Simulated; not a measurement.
## Electronic structure of CuNi in real space

```xyz
6
Lattice="2.5766 0.0000 0.0000 0.0000 2.5766 0.0000 0.0000 0.0000 10.9129" Properties=species:S:1:pos:R:3 pbc="T T T"
Cu    1.2883    1.2883    9.0159
Cu    0.0000    0.0000    0.0000
Cu    1.2883    1.2883    1.8970
Ni    0.0000    0.0000    7.1773
Ni    0.0000    0.0000    3.7356
Ni    1.2883    1.2883    5.4565
```

Space group P4/mmm; a generated structure, not necessarily the stable one; changed on purpose from its base cell (volume × 1.06, shape and atoms relaxed); computed pressure about −8 GPa in this cell; spin-polarised.

Level of theory: DFT PBE, scalar-relativistic, plane waves, PAW.

Core electrons are frozen (PAW), and the valence fields are smoothed inside the atomic spheres.

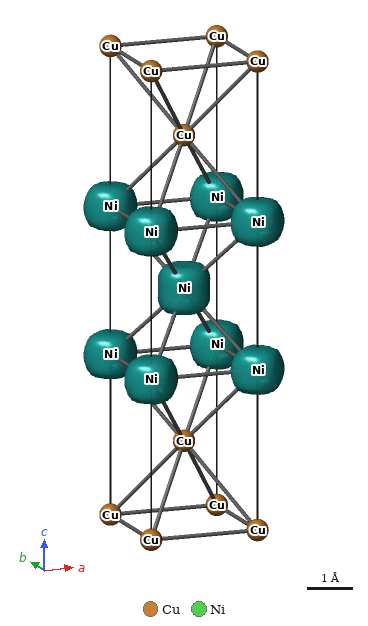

Figure 1. Isosurface of the spin density at +0.15 e/Å³ (teal), seen slightly off an axis. Sticks mark near contacts.

**Where is the spin, and how is it ordered?**

The largest spin moments sit on Ni: +0.7 μB and +0.6 μB (×2) in one cell of 6 atoms: parallel moments (a ferromagnetic arrangement) in this solution. The cell of the calculation (6 atoms) carries 1.7 μB of net spin moment.

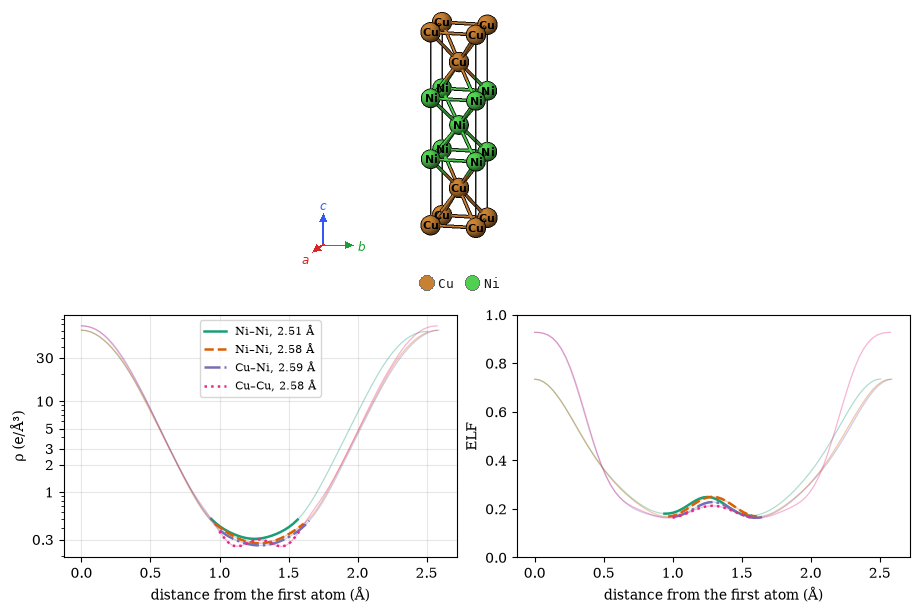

Figure 2. Valence electron density and ELF along straight lines between neighbouring atoms. Thin, pale parts lie inside the atomic spheres. The structure is drawn too.

**Compare the contacts.**

Ni–Ni (2.51 Å): ρ is about 0.31 e/Å³ halfway; the ELF is about 0.25 at the midpoint (no localised pair shows between them).
Ni–Ni (2.58 Å): ρ is about 0.27 e/Å³ halfway; the ELF is about 0.25 at the midpoint: no localised pair shows between them.
Cu–Ni (2.59 Å): ρ at the midpoint is about 0.26 e/Å³; the ELF is about 0.25 at the midpoint; no localised pair shows between them.
Cu–Cu (2.58 Å): ρ is about 0.3 e/Å³ halfway; the ELF is about 0.20 at the midpoint; no shared electron pair shows on this line.

**Does the calculation make it a metal, or give it a gap?**

It is metallic or semimetallic at this level of theory: no gap opens.

The PBE fixed-volume relaxation behind this (6 atoms in its input) took 5.8 min of wall time on one thread of Arm Neoverse V1, with a peak memory of 0.83 GiB. Launch command: `dft run input.yaml --threads 1 --pin off --max-ram 2560MiB --backend cpu --events-out ev --progress --plain --runs-dir out`. The host was shared with other jobs. The program was a development build.
